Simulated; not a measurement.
System: CaSe (wurtzite type before relaxing), space group P6_3/mmc, 4 atoms in the cell, relaxed with r2SCAN; unstrained, a = 5.006 Å, c = 5.876 Å (hexagonal axes). All lengths are scaled by the strain listed, and the atoms are relaxed again with r2SCAN. Points keep the names and reduced coordinates of the unstrained primitive cell. Level of theory: PBE, built-in PAW set, no spin polarisation, no spin-orbit coupling, 6×6×4 k mesh, 420 eV cutoff, Fermi-Dirac smearing of 0.02 eV.

At 0 % the lowest conduction levels at the points plotted lie 2.45 eV (K), 2.58 eV (Γ), 3.04 eV (M) and 3.42 eV (H) above the valence top at Γ.

How does each level move from −3 % to +2.5 %?

K rises by 0.33 eV, Γ falls by 0.28 eV, M rises by 0.20 eV and H rises by 0.09 eV. Straight lines through the points have slopes of +59 at K, −52 at Γ, +36 at M and +16 at H (meV for each 1 % of strain). Going by straight lines between the points, the lowest is the one at K up to about +1.2 % and the one at Γ beyond. With the valence top at Γ, the lowest of these transitions turns from indirect to direct near +1.2 %.

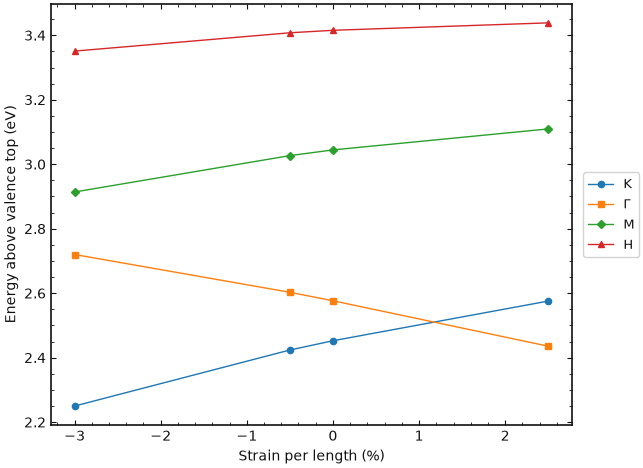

Lowest conduction level at each named k point, counted from the valence-band top at Γ. The names follow the standardised cell of this lattice; in reduced coordinates of the cell that was run, K is (0.333, 0.333, 0), M is (0.5, 0, 0) and H is (0.333, 0.333, 0.5).

```csv
strain,K (eV),Γ (eV),M (eV),H (eV)
−3 %,2.25,2.72,2.91,3.35
−0.5 %,2.42,2.60,3.03,3.41
0 %,2.45,2.58,3.04,3.42
+2.5 %,2.58,2.44,3.11,3.44
```

Spin-orbit coupling is left out, which matters for Se. LDA, GGA and most meta-GGA functionals understate gaps. The usual form of CaSe is rocksalt.

Run times: 4 timed runs behind this (PBE single point; inputs of 4 atoms) took 3.4 to 12 s of wall time each, on 2 threads (processor not recorded). Launch command of the longest: `dft run input.yaml --threads 2 --pin off --max-ram 2211MiB --backend cpu --events-out ev --progress --plain --runs-dir out`. The program was a development build.
